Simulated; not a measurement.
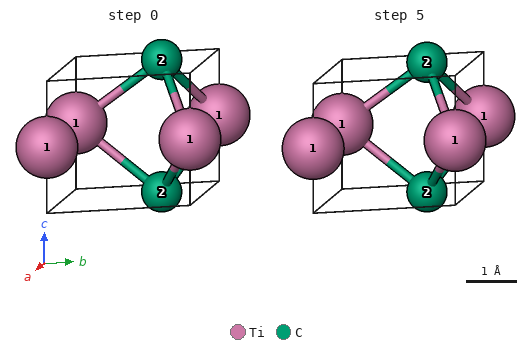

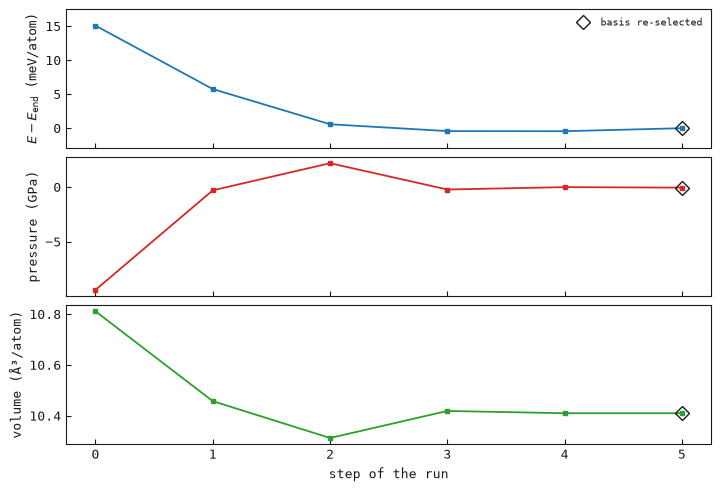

First and last geometry of a relaxation of crystalline TiC (a generated structure, set up in P-6m2), with the history of the run. A ball-and-stick model of the cell of the calculation, seen slightly off an axis.

The run lets cell and atoms move.

Theory: Kohn-Sham DFT of a periodic cell, PBEsol0, built-in PAW.

Input
```yaml
crystal:
  lattice:
    - [3.04209, 0.0, 0.0]
    - [-1.52104, 2.63452, 0.0]
    - [0.0, 0.0, 2.69797]
  atoms:
    - { symbol: Ti, position: [0.0, 0.0, 0.5] }
    - { symbol: C, position: [0.33333, 0.66667, 0.0] }
hamiltonian:
  xc: { exchange: pbesol, correlation: pbesol, exx: { coeff: 0.25 } }
  pseudopotentials: { kind: paw }
kpoints:
  mp_grid: { grid: [5, 5, 5] }
scf:
  occupations: { method: fermi_dirac, width: 0.05 }
output:
  forces: true
  stress: true
  eigenvalues: true
relax:
  f_tol: 0.01
  max_steps: 40
  cell: { stress_tol: 0.05 }
```

Command:
```bash
dft run input.yaml --threads 2 --pin off --max-ram 5632MiB --backend cpu --events-out ev --progress --plain --runs-dir out
```

**Read the history and describe the run.**

It converged. The atoms keep their places relative to the cell (all moves are under 0.005 Å). Cell: a = b 3.042 → 3.017 Å (−0.8 %), c 2.698 → 2.641 Å (−2.1 %). Volume −3.7 %. Near-neighbour distances that change, for instance: Ti1–Ti1 2.698 → 2.641 Å, Ti1–C2 2.215 → 2.186 Å, Ti1–Ti1 (another image) 3.042 → 3.017 Å. The space group stays P-6m2 (No. 187). After 4 accepted moves (5 points after the start) the energy has fallen by 15.1 meV per atom. All forces vanish by symmetry, so only the cell relaxes. The pressure goes from −9.39 to −0.05 GPa. The SCF was repeated once at an unchanged geometry on a basis and grid sized afresh for the cell, which shifted the energy by 0.4 meV per atom at most. The run took 48 s on 2 threads of Arm Neoverse V1, on a shared host, peak memory 0.63 GiB.

Limits of the set-up: the k-point mesh may be coarse for a cell with partly filled bands.
